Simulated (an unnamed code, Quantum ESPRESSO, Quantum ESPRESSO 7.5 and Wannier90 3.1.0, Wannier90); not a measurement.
## Ballistic channels from Wannier functions: straight chain of alternating Mg and O, spacing 1.92 Å

Wanted: localised orbitals and the quantum conductance of this wire: straight chain of alternating Mg and O, spacing 1.92 Å.

Main program and level: Quantum ESPRESSO 7.5 and Wannier90 3.1.0; plane-wave DFT, LDA, GBRV ultrasoft pseudopotentials (cross-check by the unnamed code with PAW datasets).

## 1. The structure

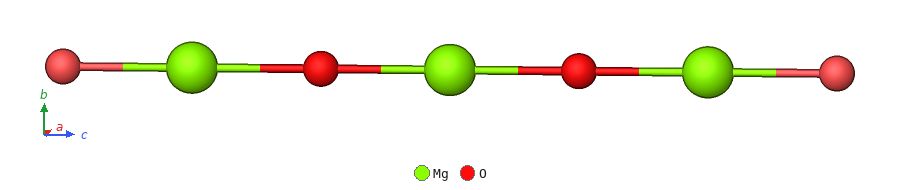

The starting structure, seen from the side, with the c axis across the page (magnesium green, oxygen red). 1×1×2 cells are drawn. Some periodic images of atoms are drawn too.

The cell holds 2 atoms: 1 Mg and 1 O. Its edges and angles: a = 8.000 Å, b = 8.000 Å, c = 3.837 Å, α = 90.0°, β = 90.0°, γ = 90.0°. Vacuum lies along a and b. The structure's axis is c.

## 2. SCF with pw.x

File scf.in:

```
&control
  prefix = 'scf'
  outdir = './out'
  pseudo_dir = './pseudo'
  calculation = 'scf'
  tprnfor = .true.
/
&system
  ibrav = 0
  nat = 2
  ntyp = 2
  ecutwfc = 34
  ecutrho = 170
  occupations = 'smearing'
  smearing = 'mv'
  degauss = 0.005
/
&electrons
  conv_thr = 1e-07
  mixing_beta = 0.4
  electron_maxstep = 120
  mixing_mode = 'local-TF'
/
ATOMIC_SPECIES
  Mg  24.3050  mg_lda_v1.4.uspp.F.UPF
  O   15.9990  o_lda_v1.2.uspp.F.UPF
CELL_PARAMETERS angstrom
  8.00000000000000 0.00000000000000 0.00000000000000
  0.00000000000000 8.00000000000000 0.00000000000000
  0.00000000000000 0.00000000000000 3.83660000000000
ATOMIC_POSITIONS crystal
  Mg  0.000000000000 0.000000000000 0.000000000000
  O   0.000000000000 0.000000000000 0.500000000000
K_POINTS automatic
  1 1 20 0 0 0
```

On the command line:

```
$ OMP_NUM_THREADS=1 mpirun -n 2 pw.x -nk 1 -in scf.in > scf.out
```

The program printed:

```text
Program PWSCF v.7.5 starts
[citation notice left out]

     Parallel version (MPI & OpenMP), running on       2 processor cores
     Number of MPI processes:                 2
     Threads/MPI process:                     1

     MPI processes distributed on     1 nodes
[...]
Current dimensions of program PWSCF are:
     Max number of different atomic species (ntypx) = 10
     Max number of k-points (npk) =  40000
     Max angular momentum in pseudopotentials (lmaxx) =  4
     Message from routine setup:
     using ibrav=0 with symmetry is DISCOURAGED, use correct ibrav instead

     R & G space division:  proc/nbgrp/npool/nimage =       2
     Subspace diagonalization in iterative solution of the eigenvalue problem:
     a serial algorithm will be used

     Parallelization info
     --------------------
     sticks:   dense  smooth     PW     G-vecs:    dense   smooth      PW
     Min        1546    1234    358                31001    22183    3449
     Max        1547    1235    359                31002    22184    3450
     Sum        3093    2469    717                62003    44367    6899

     Using Slab Decomposition

     bravais-lattice index     =            0
     lattice parameter (alat)  =      15.1178  a.u.
     unit-cell volume          =    1657.0022 (a.u.)^3
     number of atoms/cell      =            2
     number of atomic types    =            2
     number of electrons       =        16.00
     number of Kohn-Sham states=           12
     kinetic-energy cutoff     =      34.0000  Ry
     charge density cutoff     =     170.0000  Ry
     scf convergence threshold =      1.0E-07
     mixing beta               =       0.4000
     number of iterations used =            8  local-TF  mixing
     Exchange-correlation= SLA  PZ   NOGX NOGC
                           (   1   1   0   0   0   0   0)

     celldm(1)=  15.117809  celldm(2)=   0.000000  celldm(3)=   0.000000
     celldm(4)=   0.000000  celldm(5)=   0.000000  celldm(6)=   0.000000

     crystal axes: (cart. coord. in units of alat)
               a(1) = (   1.000000   0.000000   0.000000 )
               a(2) = (   0.000000   1.000000   0.000000 )
               a(3) = (   0.000000   0.000000   0.479575 )

     reciprocal axes: (cart. coord. in units 2 pi/alat)
               b(1) = (  1.000000  0.000000  0.000000 )
               b(2) = (  0.000000  1.000000  0.000000 )
               b(3) = (  0.000000  0.000000  2.085180 )

     PseudoPot. # 1 for Mg read from file:
     ./pseudo/mg_lda_v1.4.uspp.F.UPF
     Pseudo is Ultrasoft, Zval = 10.0
     Generated by new atomic code, or converted to UPF format
     Using radial grid of  821 points,  7 beta functions with:
                l(1) =   0
                l(2) =   0
                l(3) =   0
                l(4) =   1
                l(5) =   1
                l(6) =   2
                l(7) =   2
     Q(r) pseudized with  8 coefficients,  rinner =    1.200   1.200   1.200
                                                       1.200   1.200

     PseudoPot. # 2 for O  read from file:
     ./pseudo/o_lda_v1.2.uspp.F.UPF
     Pseudo is Ultrasoft + core correction, Zval =  6.0
     Generated by new atomic code, or converted to UPF format
     Using radial grid of  737 points,  5 beta functions with:
                l(1) =   0
                l(2) =   0
                l(3) =   1
                l(4) =   1
                l(5) =   2
     Q(r) pseudized with  8 coefficients,  rinner =    0.900   0.900   0.900
                                                       0.900   0.900

     atomic species   valence    mass     pseudopotential
     Mg               10.00    24.30500     Mg( 1.00)
     O                 6.00    15.99900     O ( 1.00)

     16 Sym. Ops., with inversion, found

   Cartesian axes

     site n.     atom                  positions (alat units)
         1        Mg     tau(   1) = (   0.0000000   0.0000000   0.0000000  )
         2        O      tau(   2) = (   0.0000000   0.0000000   0.2397875  )

     number of k points=    11  Marzari-Vanderbilt smearing, width (Ry)=  0.0050
                       cart. coord. in units 2pi/alat
        k(    1) = (   0.0000000   0.0000000   0.0000000), wk =   0.1000000
        k(    2) = (   0.0000000   0.0000000   0.1042590), wk =   0.2000000
        k(    3) = (   0.0000000   0.0000000   0.2085180), wk =   0.2000000
        k(    4) = (   0.0000000   0.0000000   0.3127769), wk =   0.2000000
        k(    5) = (   0.0000000   0.0000000   0.4170359), wk =   0.2000000
        k(    6) = (   0.0000000   0.0000000   0.5212949), wk =   0.2000000
        k(    7) = (   0.0000000   0.0000000   0.6255539), wk =   0.2000000
        k(    8) = (   0.0000000   0.0000000   0.7298129), wk =   0.2000000
        k(    9) = (   0.0000000   0.0000000   0.8340718), wk =   0.2000000
        k(   10) = (   0.0000000   0.0000000   0.9383308), wk =   0.2000000
        k(   11) = (   0.0000000   0.0000000  -1.0425898), wk =   0.1000000

     Dense  grid:    62003 G-vectors     FFT dimensions: (  64,  64,  32)

     Smooth grid:    44367 G-vectors     FFT dimensions: (  60,  60,  27)

     Estimated max dynamical RAM per process >     126.20 MB

     Estimated total dynamical RAM >     252.40 MB

     Check: negative core charge=   -0.000001

     Initial potential from superposition of free atoms

     starting charge      15.6998, renormalised to      16.0000

     negative rho (up, down):  1.731E-04 0.000E+00
     Starting wfcs are    9 randomized atomic wfcs +    3 random wfcs

     total cpu time spent up to now is        0.6 secs

     per-process dynamical memory:    30.1 Mb

     Self-consistent Calculation

     iteration #  1     ecut=    34.00 Ry     beta= 0.40
     Davidson diagonalization with overlap
     ethr =  1.00E-02,  avg # of iterations =  7.0

     negative rho (up, down):  1.222E-07 0.000E+00

     total cpu time spent up to now is        1.8 secs

     total energy              =    -157.42372442 Ry
     estimated scf accuracy    <       0.83880580 Ry

     iteration #  2     ecut=    34.00 Ry     beta= 0.40
[...]
total energy              =    -157.34203497 Ry
     estimated scf accuracy    <       0.29158622 Ry

     iteration #  3     ecut=    34.00 Ry     beta= 0.40
[...]
total energy              =    -157.36137339 Ry
     estimated scf accuracy    <       0.04445684 Ry

     iteration #  4     ecut=    34.00 Ry     beta= 0.40
[...]
total energy              =    -157.35625773 Ry
     estimated scf accuracy    <       0.02448942 Ry

     iteration #  5     ecut=    34.00 Ry     beta= 0.40
[...]
total energy              =    -157.36078268 Ry
     estimated scf accuracy    <       0.00112812 Ry

     iteration #  6     ecut=    34.00 Ry     beta= 0.40
[...]
negative rho (up, down):  3.348E-08 0.000E+00

[...]
total energy              =    -157.36086287 Ry
     estimated scf accuracy    <       0.00050016 Ry

     iteration #  7     ecut=    34.00 Ry     beta= 0.40
[...]
negative rho (up, down):  9.954E-05 0.000E+00

[...]
total energy              =    -157.36099059 Ry
     estimated scf accuracy    <       0.00004047 Ry

     iteration #  8     ecut=    34.00 Ry     beta= 0.40
[...]
negative rho (up, down):  9.934E-05 0.000E+00

[...]
total energy              =    -157.36100303 Ry
     estimated scf accuracy    <       0.00001601 Ry

     iteration #  9     ecut=    34.00 Ry     beta= 0.40
[...]
negative rho (up, down):  1.340E-04 0.000E+00

[...]
total energy              =    -157.36100154 Ry
     estimated scf accuracy    <       0.00000985 Ry

     iteration # 10     ecut=    34.00 Ry     beta= 0.40
[...]
negative rho (up, down):  1.537E-04 0.000E+00

[...]
total energy              =    -157.36100136 Ry
     estimated scf accuracy    <       0.00000213 Ry

     iteration # 11     ecut=    34.00 Ry     beta= 0.40
[...]
negative rho (up, down):  1.439E-04 0.000E+00

[...]
total energy              =    -157.36100148 Ry
     estimated scf accuracy    <       0.00000021 Ry

     iteration # 12     ecut=    34.00 Ry     beta= 0.40
[...]
negative rho (up, down):  1.438E-04 0.000E+00

[...]
End of self-consistent calculation

          k = 0.0000 0.0000 0.0000 (  5529 PWs)   bands (ev):

   -77.7889 -45.3072 -45.3072 -45.0491 -18.8035  -5.5523  -4.5890  -4.5890
    -1.6717   1.4008   1.4008   1.4618

          k = 0.0000 0.0000 0.1043 (  5549 PWs)   bands (ev):

   -77.7890 -45.3073 -45.3073 -45.0494 -18.7990  -5.5877  -4.5832  -4.5832
    -1.6280   1.4083   1.4083   1.4912

          k = 0.0000 0.0000 0.2085 (  5545 PWs)   bands (ev):

   -77.7890 -45.3073 -45.3073 -45.0495 -18.7859  -5.6864  -4.5659  -4.5659
    -1.5021   1.4302   1.4302   1.5783

          k = 0.0000 0.0000 0.3128 (  5521 PWs)   bands (ev):

   -77.7889 -45.3072 -45.3072 -45.0497 -18.7655  -5.8319  -4.5383  -4.5383
    -1.3064   1.4641   1.4641   1.7194

          k = 0.0000 0.0000 0.4170 (  5521 PWs)   bands (ev):

   -77.7889 -45.3072 -45.3072 -45.0503 -18.7395  -6.0044  -4.5031  -4.5031
    -1.0551   1.5061   1.5061   1.9078

          k = 0.0000 0.0000 0.5213 (  5541 PWs)   bands (ev):

   -77.7889 -45.3072 -45.3072 -45.0512 -18.7105  -6.1837  -4.4632  -4.4632
    -0.7610   1.5515   1.5515   2.1313

[...]
the Fermi energy is    -3.1603 ev

!    total energy              =    -157.36100147 Ry
     estimated scf accuracy    <       0.00000005 Ry
     smearing contrib. (-TS)   =       0.00000000 Ry
     internal energy E=F+TS    =    -157.36100147 Ry

     The total energy is F=E-TS. E is the sum of the following terms:
     one-electron contribution =    -256.07485390 Ry
     hartree contribution      =     125.16573739 Ry
     xc contribution           =     -23.50114673 Ry
     ewald contribution        =      -2.95073824 Ry

     convergence has been achieved in  12 iterations

     negative rho (up, down):  1.438E-04 0.000E+00

     Forces acting on atoms (cartesian axes, Ry/au):

     atom    1 type  1   force =     0.00000000    0.00000000    0.00000000
     atom    2 type  2   force =     0.00000000    0.00000000    0.00000000

     Total force =     0.000000     Total SCF correction =     0.000000

[...]
=------------------------------------------------------------------------------=
   JOB DONE.
=------------------------------------------------------------------------------=
```

The job ended after 13 s (2 MPI ranks of Arm Neoverse V1, shared host; peak memory 0.34 GiB).

This step gave:

* free energy: -2141.0055 eV
* Fermi energy: -3.160 eV

The program's own clock; routines nest. Time by routine:

```csv
routine,wall time (s),calls
PWSCF,12.05,1
electrons,11.23,1
c_bands,5.14,12
cegterg,4.87,132
fftw,4.22,9552
h_psi,4.21,518
vloc_psi,3.83,518
sum_band,2.91,12
newd,1.9,13
mix_rho,1.36,12
ffts,0.79,1252
init_run,0.47,1
calbec,0.27,694
forces,0.2,1
```

The run needed 12 iterations to bring the estimated error under 1e-07 Ry.

## 3. Full uniform mesh without symmetry

Wannier90 needs the states on a whole uniform mesh, listed point by point, without symmetry.

nscf.in, as its differences from the input of step 2:

```diff
@@ -1,7 +1,6 @@
 &control
-  prefix = 'scf'
+  prefix = 'nscf'
   outdir = './out'
   pseudo_dir = './pseudo'
-  calculation = 'scf'
-  tprnfor = .true.
+  calculation = 'nscf'
 /
@@ -16,5 +15,8 @@
   degauss = 0.005
+  nosym = .true.
+  noinv = .true.
+  nbnd = 22
 /
 &electrons
-  conv_thr = 1e-07
+  conv_thr = 1e-09
   mixing_beta = 0.4
@@ -22,2 +24,3 @@
   mixing_mode = 'local-TF'
+  diago_full_acc = .true.
 /
@@ -33,3 +36,13 @@
   O   0.000000000000 0.000000000000 0.500000000000
-K_POINTS automatic
-  1 1 20 0 0 0
+K_POINTS crystal
+10
+  0.0000000000 0.0000000000 0.0000000000 0.1
+  0.0000000000 0.0000000000 0.1000000000 0.1
+  0.0000000000 0.0000000000 0.2000000000 0.1
+  0.0000000000 0.0000000000 0.3000000000 0.1
+  0.0000000000 0.0000000000 0.4000000000 0.1
+  0.0000000000 0.0000000000 0.5000000000 0.1
+  0.0000000000 0.0000000000 0.6000000000 0.1
+  0.0000000000 0.0000000000 0.7000000000 0.1
+  0.0000000000 0.0000000000 0.8000000000 0.1
+  0.0000000000 0.0000000000 0.9000000000 0.1
```

On the command line:

```
$ cp -r out/scf.save out/nscf.save
$ cp out/scf.xml out/nscf.xml
$ OMP_NUM_THREADS=1 mpirun -n 2 pw.x -nk 1 -in nscf.in > nscf.out
```

The program printed:

```text
[banner, memory and clock lines left out]
Program PWSCF v.7.5 starts
[citation notice left out]

[...]
bravais-lattice index     =            0
     lattice parameter (alat)  =      15.1178  a.u.
     unit-cell volume          =    1657.0022 (a.u.)^3
     number of atoms/cell      =            2
     number of atomic types    =            2
     number of electrons       =        16.00
     number of Kohn-Sham states=           22
     kinetic-energy cutoff     =      34.0000  Ry
     charge density cutoff     =     170.0000  Ry
     Exchange-correlation= SLA  PZ   NOGX NOGC
                           (   1   1   0   0   0   0   0)

[...]
PseudoPot. # 1 for Mg read from file:
     ./pseudo/mg_lda_v1.4.uspp.F.UPF
     Pseudo is Ultrasoft, Zval = 10.0
     Generated by new atomic code, or converted to UPF format
     Using radial grid of  821 points,  7 beta functions with:
                l(1) =   0
                l(2) =   0
                l(3) =   0
                l(4) =   1
                l(5) =   1
                l(6) =   2
                l(7) =   2
     Q(r) pseudized with  8 coefficients,  rinner =    1.200   1.200   1.200
                                                       1.200   1.200

     PseudoPot. # 2 for O  read from file:
     ./pseudo/o_lda_v1.2.uspp.F.UPF
     Pseudo is Ultrasoft + core correction, Zval =  6.0
     Generated by new atomic code, or converted to UPF format
     Using radial grid of  737 points,  5 beta functions with:
                l(1) =   0
                l(2) =   0
                l(3) =   1
                l(4) =   1
                l(5) =   2
     Q(r) pseudized with  8 coefficients,  rinner =    0.900   0.900   0.900
                                                       0.900   0.900

     atomic species   valence    mass     pseudopotential
     Mg               10.00    24.30500     Mg( 1.00)
     O                 6.00    15.99900     O ( 1.00)

     No symmetry found

[...]
number of k points=    10  Marzari-Vanderbilt smearing, width (Ry)=  0.0050
[...]
Dense  grid:    62003 G-vectors     FFT dimensions: (  64,  64,  32)

     Smooth grid:    44367 G-vectors     FFT dimensions: (  60,  60,  27)

     Check: negative core charge=   -0.000001

     The potential is recalculated from file :
     ./out/nscf.save/charge-density

     negative rho (up, down):  1.438E-04 0.000E+00
     Starting wfcs are    9 randomized atomic wfcs +   13 random wfcs

     Band Structure Calculation
     Davidson diagonalization with overlap

     ethr =  6.25E-12,  avg # of iterations = 54.8

     End of band structure calculation

          k = 0.0000 0.0000 0.0000 (  5529 PWs)   bands (ev):

   -77.7894 -45.3076 -45.3076 -45.0495 -18.8002  -5.5494  -4.5865  -4.5865
    -1.6714   1.4013   1.4013   1.4610   1.8766   3.3282   4.0605   4.0605
     4.3493   7.0936   7.5851   7.5851   8.0146   9.0892

          k = 0.0000 0.0000 0.2085 (  5545 PWs)   bands (ev):

   -77.7894 -45.3077 -45.3077 -45.0499 -18.7827  -5.6835  -4.5633  -4.5633
    -1.5018   1.4307   1.4307   1.5775   1.9783   3.4290   4.1156   4.1156
     4.4416   7.1868   7.2370   7.2370   7.2947   8.7773

[...]
the Fermi energy is    -3.9876 ev
     (compare with:    -3.1603 eV, computed in scf)

[...]
```

The job ended after 9.5 s (2 MPI ranks; peak memory 0.14 GiB; 19 s of CPU time).

Numbers from this step:

```
Fermi energy : -3.988 eV
```

The program's own clock; routines nest. Time by routine:

```csv
routine,wall time (s),calls
PWSCF,8.94,1
electrons,8.49,1
c_bands,8.49,1
cegterg,8.19,31
h_psi,6.11,589
vloc_psi,5.6,589
fftw,5.17,11324
init_run,0.29,1
cdiaghg,0.28,558
h_psi:calbec,0.25,589
calbec,0.25,589
add_vuspsi,0.24,589
s_psi,0.23,589
newd,0.15,1
```

[end of part 1 of 4]

[Logs are printed without paths, hosts, clocks, repeated set-up lines and the standing remarks that a program may print on its own settings, such as how far it seeks lower states.]

[Hosts, paths, dates, database ids (printed as entryN), source tags and the programs' standing remarks are cut or masked in the printed files.]

[Maps of the electrostatic potential energy from the unnamed code leave out the sawtooth potential of an applied field or a dipole correction, so their vacuum need not be flat; planar profiles and work functions include it.]
